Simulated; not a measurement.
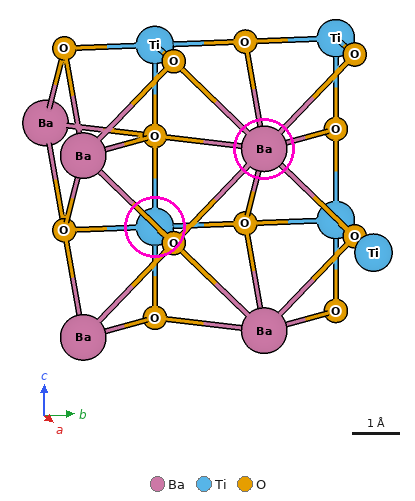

Perfect BaTiO3. A ball-and-stick model of the atoms within 4.6 Å of one point, in a slice 4.2 Å thick across the line of sight, seen slightly off an axis.

Method: DFT, PBEsol, PAW, plane waves. Set-up: plane-wave cutoff 420 eV; k-point mesh 1 × 1 × 1; mesh shifted by (0.25, 0.25, 0.25); no spin polarisation. Fermi-Dirac smearing of 0.01 eV. The axes drawn are those of the host's conventional cell.

A barium atom is replaced by zirconium and a titanium atom is replaced by barium, the two sites 3.4 Å apart at the ringed places, in charge state 0. The supercell has 40 sites, and the atoms are relaxed at the host's cell.

Q: How do the neighbours respond?

A: In the host the Ba atom has 12 O at 2.81 Å; the Zr atom ends with 6 O at 2.04 to 2.30 Å. In the host the Ti atom has 6 O at 1.99 Å; the Ba atom ends with 6 O at 2.27 to 2.50 Å. Of the host's atoms, an oxygen atom moves furthest from its site, by 0.99 Å. The Zr atom itself moves about 0.73 Å from where it was put, the exact value depending on how a shift of the host is counted. The Ba atom itself moves about 0.31 Å from where it was put, the exact value depending on how a shift of the host is counted.

The relaxed defect, seen from the same direction:

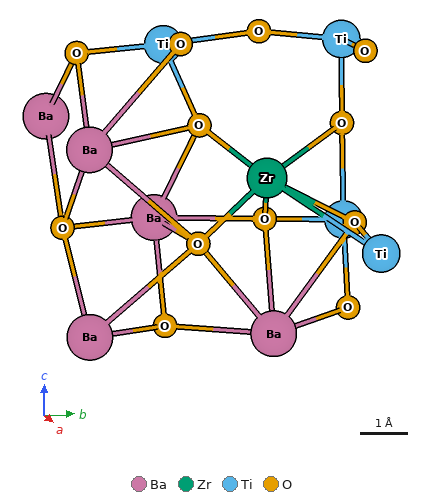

Limits of the set-up: the periodic images lie only 7.9 Å apart, so the values are limited by the cell's size.

The PBEsol relaxation behind this (40 atoms in its input) took 56 s of wall time on 8 threads of Arm Neoverse V1. The command was `dft run in.yaml --threads 8 --pin off --max-ram 13300MiB --runs-dir r --events-out ev --progress --plain`. The machine was shared, and the program was a development build.
